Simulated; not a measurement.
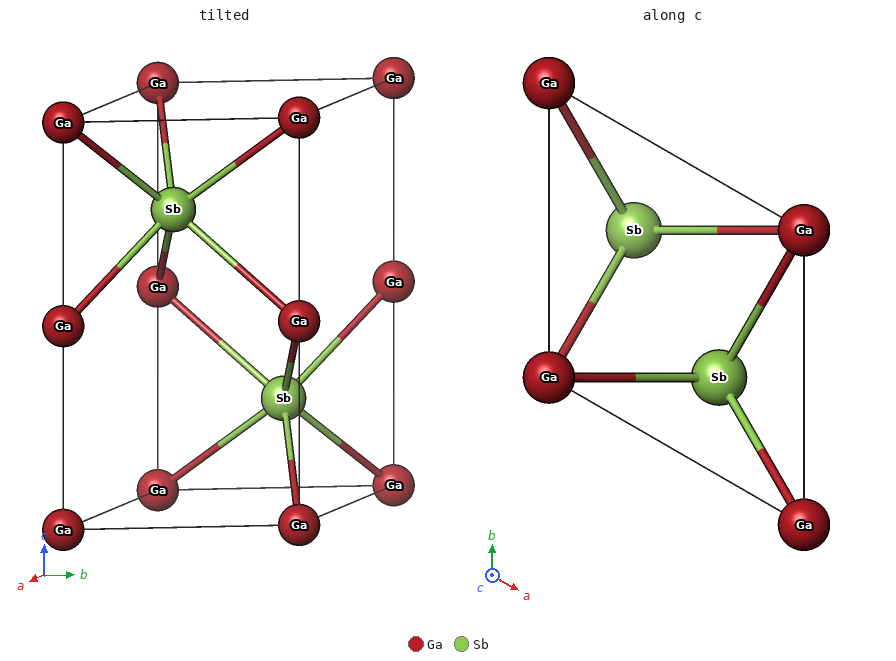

Shown here is a ball-and-stick view of the crystal, taken slightly off an axis and along the c axis. Thin lines show the conventional unit cell, with boundary atoms drawn in all their periodic places.

GaSb, space group P6_3/mmc (No. 194), a = 3.98 Å, b = 3.98 Å, c = 6.95 Å, α = 90.00°, β = 90.00°, γ = 120.00°.

Calculation details: unnamed code, DFT, PBE, plane waves, PAW; wavefunction cutoff 420 eV, k-grid 12×12×4, Fermi-Dirac smearing of 0.02 eV, no spin polarisation.

> How large a gap does the method give, if there is one?

No gap: in this calculation bands cross the Fermi level.

> Which way would the volume go on relaxing?

The computed pressure is 1.8 GPa (compressed: it would expand).

The cell started as a structure type filled with these elements by a generator (whether the compound takes this form wasn't checked). Earlier steps of the study, as a rule a relaxation of our own, may have changed the cell and positions, so they can lie some per cent off the listed ones. The program was used for an electronic-structure calculation on it.

Time and hardware: the PBE band structure behind this (4 atoms in its input) took 6.5 s on 2 threads of Arm Neoverse V2, with a peak memory of 0.43 GiB. Command: `dft run input.yaml --threads 2 --pin off --max-ram 2211MiB --backend cpu --events-out ev --progress --plain --runs-dir out`. The host was shared, and the program was a development build.
